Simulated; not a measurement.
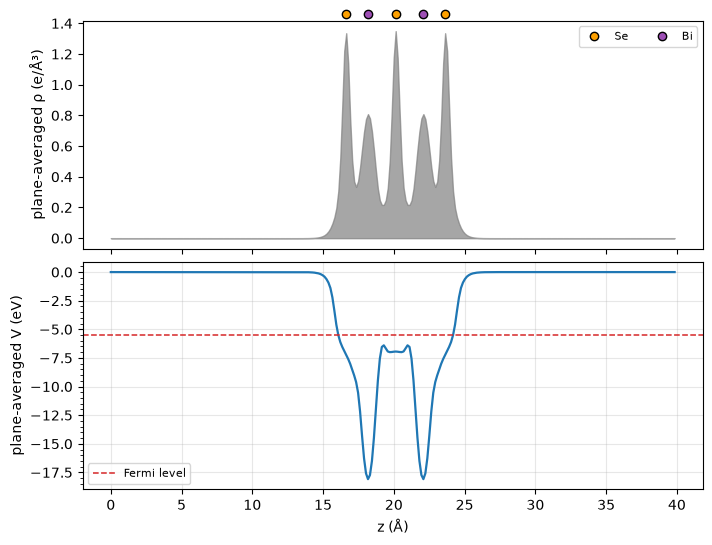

Bi₂Se₃ (slab). Plane average of the electrostatic potential energy of an electron and of the valence charge density (pseudo) across the slab. Circles mark the heights of the atoms.

Built by placing these elements on a known structure type.

These are results of DFT PBE+D3(BJ), scalar-relativistic, plane waves, PAW, not measurements.

In a PAW calculation such maps are meaningful between the atoms, not at the nuclei.

**How far above the Fermi level of the calculation is the vacuum level?**

5.5 eV. The slab has a gap, so where the Fermi level lies in it, or at its edge, is a convention, and this isn't a work function in the metallic sense.

**How thick is the slab, and how wide the vacuum?**

The outermost nuclei are 7.0 Å apart, in 5 atomic planes; the rest of the cell's height, 32.9 Å, is vacuum.

Time and hardware: a run of the PBE+D3(BJ) single point behind this (5 atoms in its input) took 13 s (wall time) on 8 threads of AMD EPYC 9R14 (Zen 4). The host was shared, so the time is rough. The program was a development build.
